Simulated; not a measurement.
**ThAs₂: density-of-states calculation (part 2 of 2)**

Continued. System: ThAs₂ (P4/nmm, 6 atoms in the cell). Method: DFT PBE+U by linear response, scalar-relativistic, plane waves, PAW, no spin polarisation; cutoff 420 eV, 6×6×4 k-mesh, Gaussian smearing of 0.05 eV. It belongs to a series of runs on one base structure; here: U by self-consistent.

Geometry of the input (Å; fractional positions):
```
4.1144  0.0000  0.0000
0.0000  4.1144  0.0000
0.0000  0.0000  8.4569
Th 0.5000  0.0000  0.2826
Th 0.0000  0.5000  0.7174
As 0.5000  0.0000  0.6414
As 0.0000  0.5000  0.3586
As 0.0000  0.0000  0.0000
As 0.5000  0.5000  0.0000
```

Output, continued
```
SCF iter   1: F=—  HF=-45897.009936 eV  |F-HF|=—  |Δ(HF+E_count)|=         —  Δρ=7.67e-5  dr2=2.24e-5  ethr=6.88e-6  ⟨swp⟩=10.3  Hψ=13292  notcnv=0
preconditioner: auto → Kerker (q_TF=auto, 2.496 Å⁻¹)  [metal: Δε(μ)=0.015 eV  Ē_g=10.736 eV  σ=0.050 eV  W_gap=0.16  n_scr=38 (ndim 8)  ℏωp=19.6 eV  f_vac=0.000  D(μ)=4.99/eV (n_scr^D=38)]
SCF iter   2: F=—  HF=-45897.009947 eV  |F-HF|=—  |Δ(HF+E_count)|=   1.07e-5  Δρ=3.90e-5  dr2=5.67e-6  ethr=2.67e-8  ⟨swp⟩=4.5  Hψ=5034  notcnv=0
iter 3 solved again at ethr=2.89e-10 eV; its pass at ethr=6.75e-9 eV (dr2=2.42e-7 eV) is discarded
SCF iter   3: F=—  HF=-45897.009946 eV  |F-HF|=—  |Δ(HF+E_count)|=   1.27e-6  Δρ=9.72e-6  dr2=2.36e-7  ethr=2.89e-10  ⟨swp⟩=4.0  Hψ=8016  notcnv=0
SCF iter   4: F=—  HF=-45897.009946 eV  |F-HF|=—  |Δ(HF+E_count)|=   1.94e-7  Δρ=5.05e-6  dr2=3.07e-8  ethr=2.81e-10  ⟨swp⟩=4.1  Hψ=4287  notcnv=0
SCF iter   5: F=—  HF=-45897.009946 eV  |F-HF|=—  |Δ(HF+E_count)|=   5.77e-9  Δρ=1.51e-6  dr2=3.84e-9  ethr=3.65e-11  ⟨swp⟩=3.8  Hψ=3877  notcnv=0
SCF iter   6: F=—  HF=-45897.009946 eV  |F-HF|=—  |Δ(HF+E_count)|=   1.83e-9  Δρ=6.32e-7  dr2=8.99e-10  ethr=4.57e-12  ⟨swp⟩=3.9  Hψ=4294  notcnv=0
SCF iter   7: F=—  HF=-45897.009946 eV  |F-HF|=—  |Δ(HF+E_count)|=  1.46e-11  Δρ=2.01e-7  dr2=1.14e-10  ethr=1.07e-12  ⟨swp⟩=3.3  Hψ=3729  notcnv=0
SCF iter   8: F=—  HF=-45897.009946 eV  |F-HF|=—  |Δ(HF+E_count)|=  1.24e-10  Δρ=1.05e-7  dr2=2.69e-11  ethr=1.00e-12  ⟨swp⟩=3.0  Hψ=3422  notcnv=0
SCF iter   9: F=-45897.009946 eV  HF=-45897.009946 eV  |F-HF|=0.00e0  |Δ(HF+E_count)|=  1.46e-11  Δρ=4.87e-8  dr2=4.83e-12  ethr=1.00e-12  ⟨swp⟩=2.0  Hψ=3122  notcnv=0
SCF 4 converged in 9 iterations: F = -45897.009946 eV  dr2 = 4.83e-12
NSCF: frozen V_eff on 30 k-points
NSCF: frozen V_eff on 96 k-points
DFPT response loops at q = (0, -0.5, 0) (fractional): mixed as the last ones told, above
NSCF: frozen V_eff on 30 k-points
DFPT response loops at q = (0, 0, 0) (fractional): mixed as the last ones told, above
NSCF: frozen V_eff on 60 k-points
DFPT response loops at q = (-0.5, -0.5, 0) (fractional): mixed as the last ones told, above
LR-U cycle 4: largest |computed − input| of the U and V asked for = 0.0024 eV
LR-U result after 4 cycle(s), on the 2×2×1 q mesh at shift [0, 0, 0]:
  orbit [0, 1]: n₀ = 0.4858, χ₀ = -0.2027 eV⁻¹, χ = -0.1429 eV⁻¹, U = 2.061 eV (written back: yes)
  q = [0.0000, 0.0000, 0.0000], weight 0.2500: sites [0] shifted on 30 pairs of k-points with 51 bands, 5 passes, the loops' stops and last bands leave some 8.1e-5 eV⁻¹ in χ
  q = [0.0000, -0.5000, 0.0000], weight 0.5000: sites [0] shifted on 48 pairs of k-points with 51 bands, 5 passes, the loops' stops and last bands leave some 7.1e-5 eV⁻¹ in χ
  q = [-0.5000, -0.5000, 0.0000], weight 0.2500: sites [0] shifted on 30 pairs of k-points with 51 bands, 5 passes, the loops' stops and last bands leave some 6.1e-5 eV⁻¹ in χ
SCF iter   1: F=—  HF=-45899.144404 eV  |F-HF|=—  |Δ(HF+E_count)|=         —  Δρ=4.25e-2  dr2=1.27e1  ethr=3.10e-3  ⟨swp⟩=5.9  Hψ=5326  notcnv=0
preconditioner: auto → Kerker (q_TF=auto, 2.496 Å⁻¹)  [metal: Δε(μ)=0.009 eV  Ē_g=10.503 eV  σ=0.050 eV  W_gap=0.10  n_scr=38 (ndim 8)  ℏωp=19.6 eV  f_vac=0.000  D(μ)=2.75/eV (n_scr^D=16)]
SCF iter   2: F=—  HF=-45897.908073 eV  |F-HF|=—  |Δ(HF+E_count)|=    1.24e0  Δρ=2.60e-2  dr2=5.49e0  ethr=3.10e-3  ⟨swp⟩=3.2  Hψ=2382  notcnv=0  defer=109
SCF iter   3: F=—  HF=-45897.111615 eV  |F-HF|=—  |Δ(HF+E_count)|=   7.96e-1  Δρ=7.36e-3  dr2=2.84e-1  ethr=3.10e-3  ⟨swp⟩=3.8  Hψ=3286  notcnv=0  defer=108
SCF iter   4: F=—  HF=-45897.019892 eV  |F-HF|=—  |Δ(HF+E_count)|=   9.17e-2  Δρ=5.01e-3  dr2=4.42e-2  ethr=3.38e-4  ⟨swp⟩=3.9  Hψ=3295  notcnv=0  defer=98
SCF iter   5: F=—  HF=-45897.014146 eV  |F-HF|=—  |Δ(HF+E_count)|=   5.75e-3  Δρ=1.49e-3  dr2=2.96e-2  ethr=5.27e-5  ⟨swp⟩=2.5  Hψ=1975  notcnv=0  defer=98
SCF iter   6: F=—  HF=-45897.011223 eV  |F-HF|=—  |Δ(HF+E_count)|=   2.92e-3  Δρ=7.66e-4  dr2=1.25e-3  ethr=3.52e-5  ⟨swp⟩=2.1  Hψ=1681  notcnv=0  defer=98
SCF iter   7: F=—  HF=-45897.011292 eV  |F-HF|=—  |Δ(HF+E_count)|=   6.97e-5  Δρ=3.05e-4  dr2=8.88e-4  ethr=1.49e-6  ⟨swp⟩=2.1  Hψ=2417  notcnv=0  defer=94
SCF iter   8: F=—  HF=-45897.011094 eV  |F-HF|=—  |Δ(HF+E_count)|=   1.99e-4  Δρ=1.23e-4  dr2=1.41e-4  ethr=1.06e-6  ⟨swp⟩=2.0  Hψ=2304  notcnv=0  defer=94
SCF iter   9: F=—  HF=-45897.011088 eV  |F-HF|=—  |Δ(HF+E_count)|=   5.47e-6  Δρ=4.44e-5  dr2=6.20e-6  ethr=1.68e-7  ⟨swp⟩=2.0  Hψ=1676  notcnv=0  defer=94
SCF iter  10: F=—  HF=-45897.011088 eV  |F-HF|=—  |Δ(HF+E_count)|=   6.82e-8  Δρ=1.06e-5  dr2=3.69e-7  ethr=7.39e-9  ⟨swp⟩=2.0  Hψ=1812  notcnv=0  defer=94
SCF iter  11: F=-45897.011088 eV  HF=-45897.011088 eV  |F-HF|=2.79e-9  |Δ(HF+E_count)|=   3.32e-8  Δρ=2.60e-6  dr2=1.94e-8  ethr=1.19e-10  ⟨swp⟩=19.2  Hψ=12198  notcnv=0
SCF 5 converged in 11 iterations: F = -45897.011088 eV  dr2 = 1.94e-8
SCF converged after 11 iterations
Free energy (F): -45897.011088 eV
Harris-Foulkes:  -45897.011088 eV  (|F-HF|=2.79e-9)
Internal energy: -45897.004863 eV  (E = F + TS)
E sigma→0 (E₀):  -45897.007976 eV
Entropy (-TS):   -0.006225 eV (-1.037 meV/atom)
Fermi energy:    12.994018 eV
--- Per-component energies (eV) ---
  E_band       = -790.716761
  E_kinetic    = 865.253539
  E_local      = -7424.473316  (includes V_loc(G=0)·N_el)
  E_nonlocal   = -2370.596933
  E_hartree    = 3987.957780
  E_xc         = -1098.611015
  E_vxc        = -677.293081  (∫ρ·V_xc dr)
  E_hubbard    = 0.961298  (on-site DFT+U / exact-exchange correction)
  E_vhub       = 0.921086  (the Hubbard potential's part of the band-sum identity)
  E_paw        = -31434.548602  (= ΣΔE_a)
  E_vpaw       = 839.555005  (= ΣTr[D̂ρ^β])
  E_aug_tail   = 0.000033  (compensation charges beyond the density's cutoff)
  E_ewald      = -8422.947647
  E_smearing   = -0.006225  (= −TS)
  E_closure    = 0.000000  (closes the sum)
  Σ components = -45897.011088   (vs F -45897.011088, Δ=0.00e0)
--- Forces (eV/Å), atoms counted from 1 ---
  atom   1  Th     0.00000000     0.00000000    -0.07264148
  atom   2  Th     0.00000000     0.00000000     0.07264148
  atom   3  As     0.00000000     0.00000000    -0.05907105
  atom   4  As     0.00000000     0.00000000     0.05907105
  atom   5  As     0.00000000     0.00000000     0.00000000
  atom   6  As     0.00000000     0.00000000     0.00000000
  max |Σ_I F_I| component: 6.94e-18 eV/Å
--- Stress (GPa, compression-positive) ---
        2.564973       0.000000       0.000000
        0.000000       2.564973       0.000000
        0.000000       0.000000       3.015838
  P = ⅓ Tr σ = 2.7153 GPa (27.153 kbar)
--- Band table (eV; the first three rows and the last of 30) ---
  k-point 0: bands = ["-26.4275", "-26.4227", "-22.4813", "-22.4621", "-22.4343", "-22.4106", "-22.3524", "-22.3524", "-22.3393", "-22.3393", "-22.3208", "-22.2954", "-21.3259", "-21.3258", "-21.3101", "-21.3101", "-21.3084", "-21.3084", "-21.2950", "-21.2937", "-21.2793", "-21.2785", "-4.7490", "-4.3675", "-4.2402", "-4.2402", "-4.1923", "-4.1923", "0.5838", "3.0092", "3.0134", "5.1647", "9.2430", "9.6910", "9.6910", "10.2048", "11.1800", "11.9177", "11.9177", "12.6312", "12.9148", "12.9148", "13.9990", "15.1093", "15.1431", "15.1431", "15.4289", "15.6467", "15.7802", "15.7802", "15.9350"]
  k-point 1: bands = ["-26.4273", "-26.4230", "-22.4813", "-22.4621", "-22.4343", "-22.4106", "-22.3524", "-22.3524", "-22.3393", "-22.3393", "-22.3208", "-22.2954", "-21.3259", "-21.3258", "-21.3101", "-21.3101", "-21.3084", "-21.3084", "-21.2950", "-21.2937", "-21.2793", "-21.2785", "-4.7002", "-4.4287", "-4.2363", "-4.2363", "-4.1963", "-4.1963", "0.6983", "2.6777", "3.1754", "5.1651", "9.4061", "9.7094", "9.7094", "10.4218", "11.0917", "11.8473", "11.8473", "12.9087", "12.9579", "12.9579", "13.2904", "14.7470", "15.1856", "15.1856", "15.4186", "15.6641", "15.7004", "15.7004", "16.0806"]
  k-point 2: bands = ["-26.4270", "-26.4233", "-22.4813", "-22.4621", "-22.4343", "-22.4106", "-22.3524", "-22.3524", "-22.3393", "-22.3393", "-22.3208", "-22.2954", "-21.3259", "-21.3258", "-21.3101", "-21.3101", "-21.3084", "-21.3084", "-21.2950", "-21.2937", "-21.2793", "-21.2785", "-4.5976", "-4.5435", "-4.2312", "-4.2312", "-4.2014", "-4.2014", "0.8330", "2.4503", "3.2163", "5.1655", "9.4849", "9.7285", "9.7285", "10.9988", "11.0182", "11.7807", "11.7807", "12.3116", "12.9988", "12.9988", "13.2752", "14.3196", "15.2027", "15.2027", "15.6549", "15.6549", "15.6841", "15.7051", "16.0379"]
  k-point 29: bands = ["-26.3985", "-26.3985", "-22.4494", "-22.4494", "-22.4470", "-22.4470", "-22.3535", "-22.3535", "-22.3381", "-22.3381", "-22.3049", "-22.3049", "-21.3261", "-21.3261", "-21.3106", "-21.3106", "-21.3085", "-21.3085", "-21.2916", "-21.2916", "-21.2773", "-21.2773", "-4.6406", "-4.6406", "-4.6136", "-4.6136", "-4.3726", "-4.3726", "2.9314", "2.9314", "3.0959", "3.0959", "7.7863", "7.7863", "10.0759", "10.0759", "11.3411", "11.3411", "12.1386", "12.1386", "12.6966", "12.6966", "15.6443", "15.6443", "15.7106", "15.7106", "16.1231", "16.1231", "16.2406", "16.2406", "16.3159"]
Occupation matrices written to [file]
--- Löwdin populations: 6 sites ---
  site symbol       q [e]
     0     Th     11.7157
     1     Th     11.7157
     2     As     15.2127
     3     As     15.2127
     4     As     15.0049
     5     As     15.0049
  spilling = 0.001587 (of n_electrons = 84.000000)
--- Occupation matrices: 2 shells (run DFT+U table (all-electron-ortho-atomic); ε = 2.61e-4) ---
  Th0 f_5F: site group C4v (4mm)
  Th0 f_5F -      Tr n = 0.2430  λ = 0.021 0.021 0.028 0.028 0.033 0.056 0.056  [2× x(x2-3y2) 0.30 E(1.00) | 2× z(x2-y2) 0.50 B1(0.50) | z3 1.00 A1(1.00) | 2× xz2 0.30 E(1.00)]
  Th1 f_5F: site group C4v (4mm)
  Th1 f_5F -      Tr n = 0.2430  λ = 0.021 0.021 0.028 0.028 0.033 0.056 0.056  [2× x(x2-3y2) 0.30 E(1.00) | 2× z(x2-y2) 0.50 B1(0.50) | z3 1.00 A1(1.00) | 2× xz2 0.30 E(1.00)]
  Tr n, λ and their labels are of the run-group-symmetrised matrices; stabiliser: 32 of 32 elements of G0×{1,Θ} (closed), max defect 1.4e-16 at τ = 5.5e-5
```

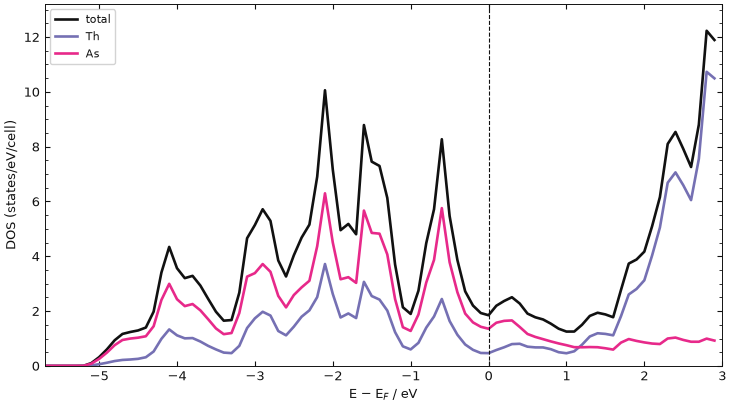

Density of states (projected on Löwdin-orthogonalised atomic shells), with energies from the Fermi level. There are states at the Fermi level: a metal at this level of theory.

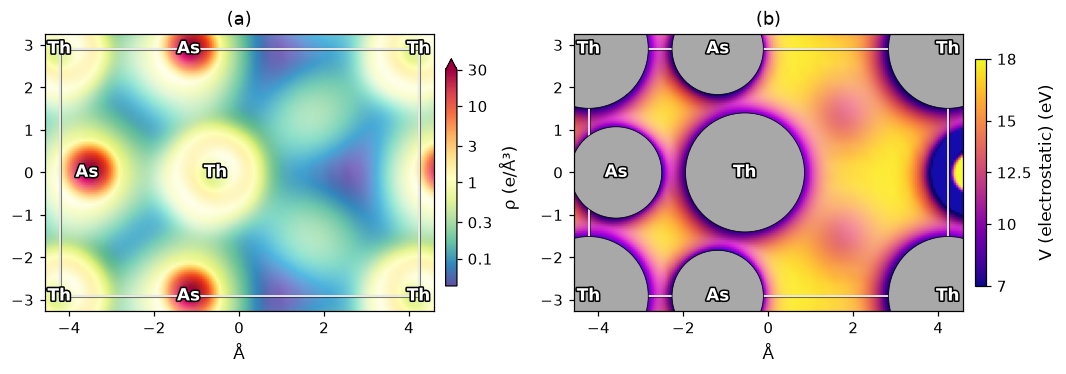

(a) valence charge density (pseudo); (b) electrostatic potential energy of an electron on the (11̄0) plane of the conventional cell. Grey discs, where drawn, cover atomic cores. The plane passes through Th and As nuclei. Th–As (2.98 Å): the density is about 0.31 e/Å³ at the midpoint. Th–As (3.04 Å): ρ at the midpoint is about 0.28 e/Å³. Away from the nuclei the density in this plane falls to 0.04 e/Å³ at its lowest. Outside the cores the potential energy rises away from the atoms and is highest about 2.0 Å from the nearest atoms; outside the discs it spans about 10 eV, and its zero is arbitrary. In a PAW calculation such maps are meaningful between the atoms, not at the nuclei.

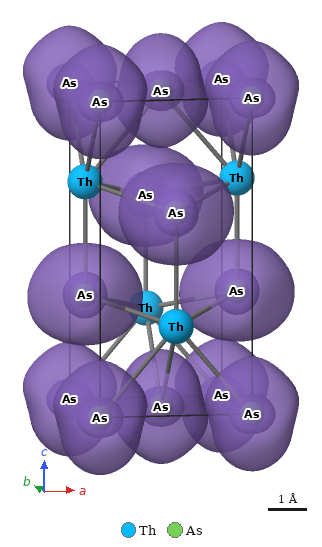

Isosurface of the electron localisation function at 0.5 (purple), seen slightly off an axis. Only the valence region is drawn (cores and ρ < 0.01 e/Å³ removed). Sticks mark near contacts. The outline is the cell set on symmetry axes. Values along some short contacts: Th–As (2.98 Å): the ELF peaks at about 0.70 in the valence shell of As, 1.0 Å from its nucleus, and drops to about 0.30 between the two atoms. Th–As (3.04 Å): the ELF peaks at about 0.70 in the valence shell of As, 1.1 Å from its nucleus, and drops to about 0.35 between the two atoms.

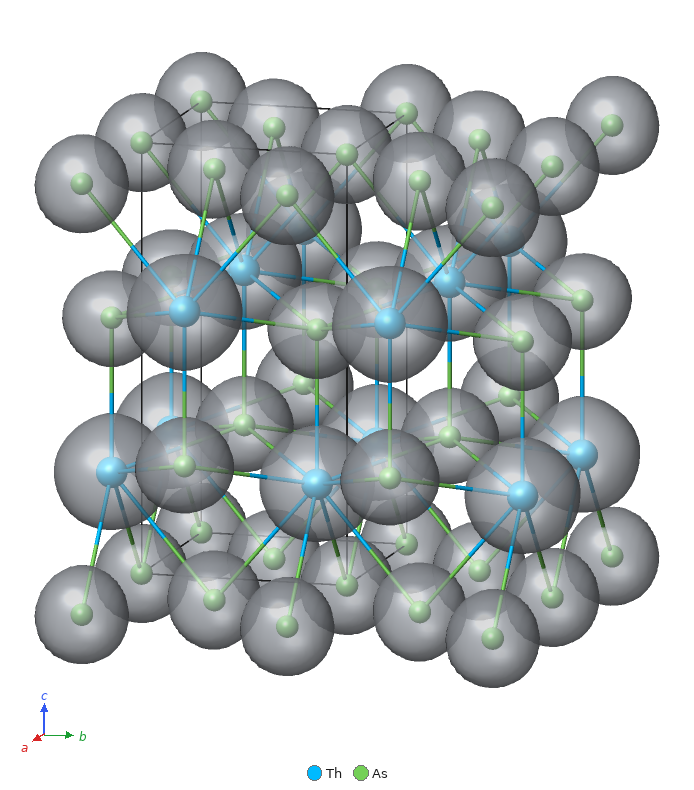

Isosurface of the valence charge density (pseudo) at 0.6 e/Å³ (grey), seen slightly off an axis. Sticks mark near contacts. The outline is the cell set on symmetry axes. At this value the density breaks into separate islands; it holds about 70 % of the electrons treated as valence (semicore included). It is pinched off along the Th–As (2.98 Å), Th–As (3.04 Å) and Th–As (3.15 Å) contacts. On the grid the lowest density along these lines, outside the cores, is 0.3 e/Å³ (Th–As, 2.98 Å), 0.28 e/Å³ (Th–As, 3.04 Å) and 0.22 e/Å³ (Th–As, 3.15 Å).

Cost: the run behind this (6 atoms in its input) took 1.9 min of wall time on 8 threads of Arm Neoverse V2, with a peak memory of 1.5 GiB. Launch command: `dft run input.yaml --threads 8 --pin off --max-ram 12288MiB --backend cpu --events-out ev --progress --plain --runs-dir out`. The host was shared with other jobs. The program was a development build.
